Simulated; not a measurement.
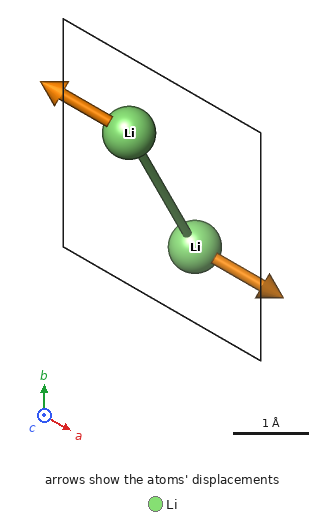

Normal modes of crystalline Li (a generated structure), space group P6₃/mmc (No. 194), at the zone centre. The optical levels lie at 124 (×2), 315 cm⁻¹. One mode is drawn. The orange arrows are the displacements of the atoms (eigenvector over the root of the mass), of arbitrary overall length and sign. The picture is a ball-and-stick view of the conventional cell, seen along the c axis. Lengths and directions refer to the drawn axes.

Theory: DFT PBE, scalar-relativistic, plane waves, PAW. Settings: plane-wave cutoff 420 eV; k-point mesh 20 × 20 × 12; occupations fermi dirac; smearing width 0.15 eV; no spin polarisation.

The frequencies depend somewhat on the k-mesh and the smearing.

**Which of these frequencies is the drawn mode's?**

The level at 124 cm⁻¹. This is the E₂g mode (doubly degenerate; one member of the set is drawn), the lowest optical level, Raman-active by symmetry. All motion is along a; atoms of one kind move against one another, with no net shift of their sublattice.

Timing: the PBE phonon run behind this needed 66 s of wall time on one thread of Arm Neoverse V2, with a peak memory of 1.2 GiB. The command was `dft run input.yaml --threads 1 --pin off --max-ram 2560MiB --backend cpu --events-out ev --progress --plain --runs-dir out`. The host was shared, so the time is rough. The program was a development build.
